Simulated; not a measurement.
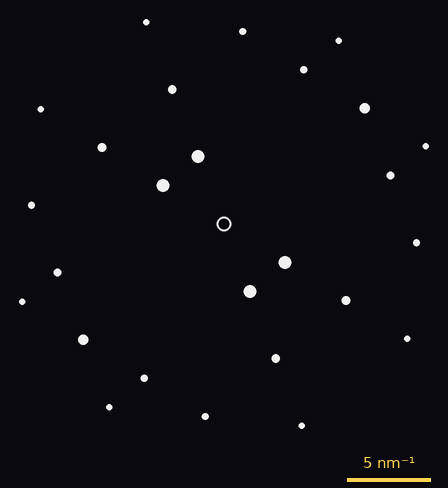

Simulated selected-area electron diffraction pattern (200 kV, kinematic approximation, thin crystal, B = 1 Å² for all atoms).

### Describe the geometry of this pattern.

The spots form a centred rectangular net whose two shortest vectors correspond to d = 3.64 Å and 2.30 Å, 71.6° apart.

### What is the point symmetry of the pattern, intensities included?

2mm. A zero-layer kinematic pattern is always centrosymmetric (Friedel's law).

### Which crystal and zone produced it?

This cannot be fixed from one zone alone; the pattern is [221] of Zn, space group Pm-3n (No. 223), a = 5.15 Å. The net vectors are 1 -1 0 (itself too weak to see) and 1 0 -2. Structure: the input geometry of an electronic-structure calculation (not necessarily at equilibrium); the starting structure was generated, so it need not be a known form of this composition.

Time and hardware: the run behind this (8 atoms in its input) took 3 s (wall time) on 4 threads of Arm Neoverse V1, with a peak memory of 0.52 GiB. The host was shared with other jobs. The program was a development build.
